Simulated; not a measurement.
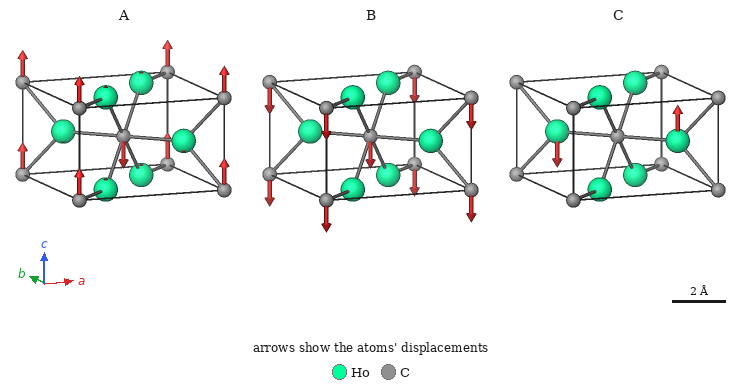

Modes of solid Ho$_{2}$C (a generated structure), space group P4₂/mnm (No. 136), at the zone centre (one member of each degenerate set). The red arrows are the displacements of the atoms (eigenvector over the root of the mass), of arbitrary overall length and sign. Style: ball-and-stick. Shown: the cell of the calculation, slightly off an axis.

These are results of an electronic-structure code, DFT PBE, scalar-relativistic, plane waves, PAW; 4f electrons in the core of a trivalent norm-conserving potential, not measurements.

The frequencies depend somewhat on the k-mesh and the smearing.

### Which are infrared-active and which Raman-active?

A is B₁u, silent by symmetry (neither infrared- nor Raman-active) (253 cm⁻¹). B is A₂u, infrared-active by symmetry (357 cm⁻¹). C is E_g, Raman-active by symmetry (98 cm⁻¹). The crystal has a centre of inversion, so no mode is both. In a metal the free carriers screen the infrared response.

Timing: the PBE phonon run behind this needed 27 min (wall time) on one thread of Arm Neoverse V2, with a peak memory of 2 GiB. Command: `dft run input.yaml --threads 1 --pin off --max-ram 2560MiB --backend cpu --events-out ev --progress --plain --runs-dir out`. The host was shared with other jobs. The program was a development build.
